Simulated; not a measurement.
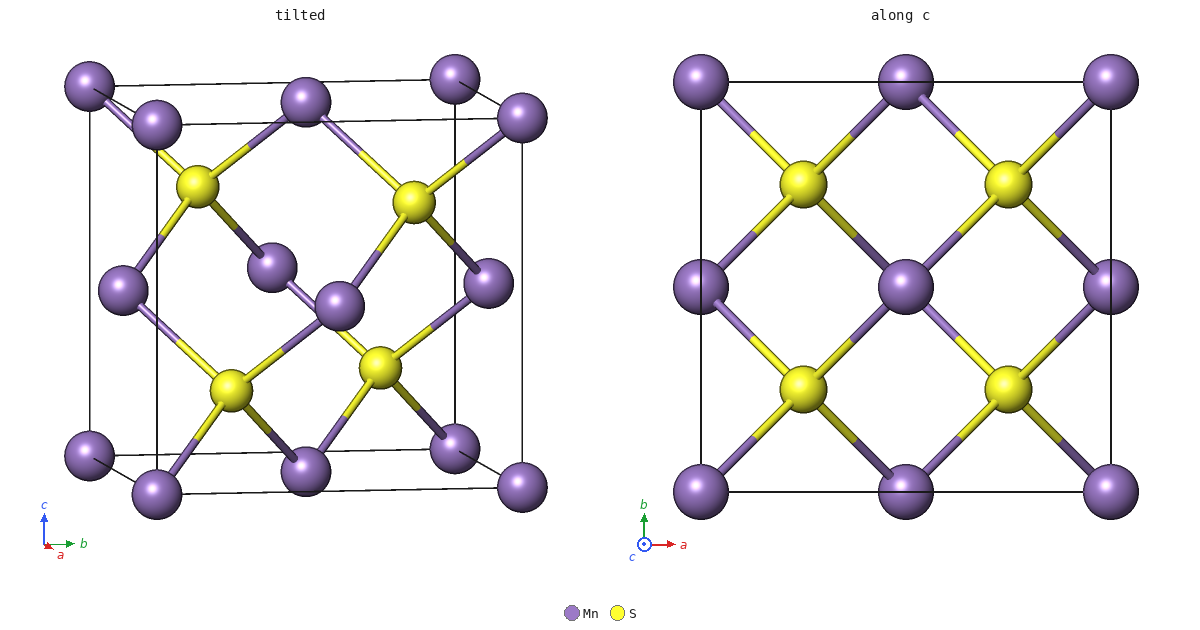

Shown here is a ball-and-stick view of the crystal, taken slightly off an axis and along the c axis. The lines enclose the conventional unit cell; boundary atoms appear with their images. Cell: a = 5.60 Å, b = 5.60 Å, c = 5.60 Å, α = 90.00°, β = 90.00°, γ = 90.00°.

The model is a generated cell, made by putting these elements into a known structure type (the compound may or may not exist in this form); its atoms and cell weren't optimised. It was run through an electronic-structure code as a DFT input.

Q: What can be read from this drawing?

A: It has the composition MnS. The lattice is face-centred cubic and the space group F-43m (No. 216). The arrangement is known as zinc blende (sphalerite type). Counting shared atoms by their share gives 4 Mn, 4 S, or 8 atoms. The neighbours of Mn are four S in a tetrahedral arrangement at about 2.4 Å. S is linked to four Mn in a tetrahedral arrangement at about 2.4 Å. The bonds build a three-dimensional framework.

Run with DFT, PAW plane waves, r2SCAN and these settings: an energy cutoff of 500 eV, k-points about 0.37 Å⁻¹ apart, Fermi-Dirac smearing of 0.018 eV, collinear spins.

Q: Which atoms carry magnetic moments in this run, and how do they order?

A: The state reached is antiferromagnetic. Sizes: Mn 4.2 μB; net moment 0.0 μB in the run's cell of 4 atoms.

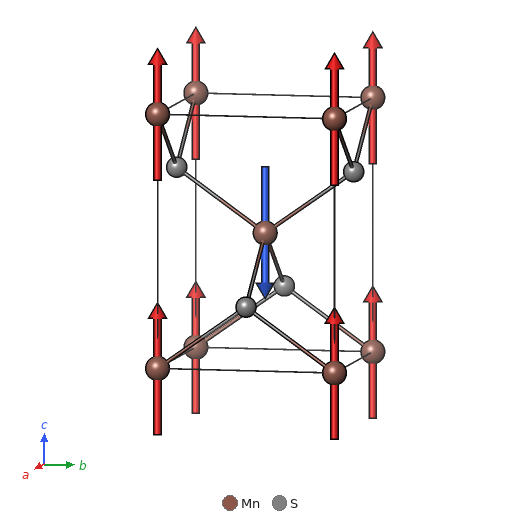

Site moments above 0.25 μB as arrows, small induced ones on non-metal atoms left out (red along the largest or up, blue against, purple across). The run's cell of 4 atoms is drawn in a reduced setting, so axes and origin can differ from the first picture.

Q: Predict the gap.

A: A semiconductor at this level, with a gap of 2.24 eV on the k-mesh.

Q: How charged are the atoms, by the Bader scheme?

A: Mn +1.23 e; S -1.23 e.

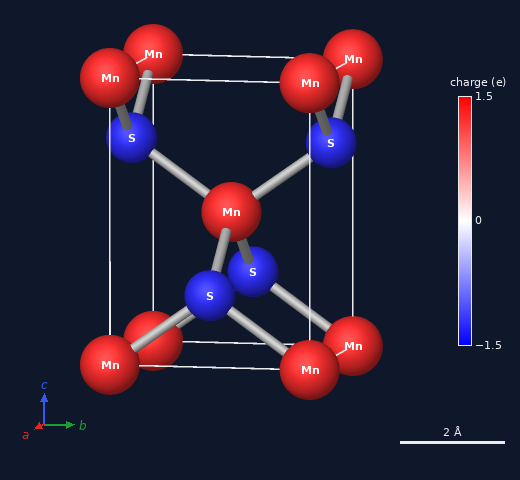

The atoms coloured by those charges. The run's cell of 4 atoms is drawn in a reduced setting, so axes and origin can differ from the first picture.

Q: Does this geometry sit at a stationary point of the energy?

A: No. All forces vanish to within 0.01 eV/Å. The pressure is -1.6 GPa, so the cell would contract.

Cost: the run behind this (4 atoms in its input) needed 72 s of wall time on one thread (processor not recorded). The program was a development build.
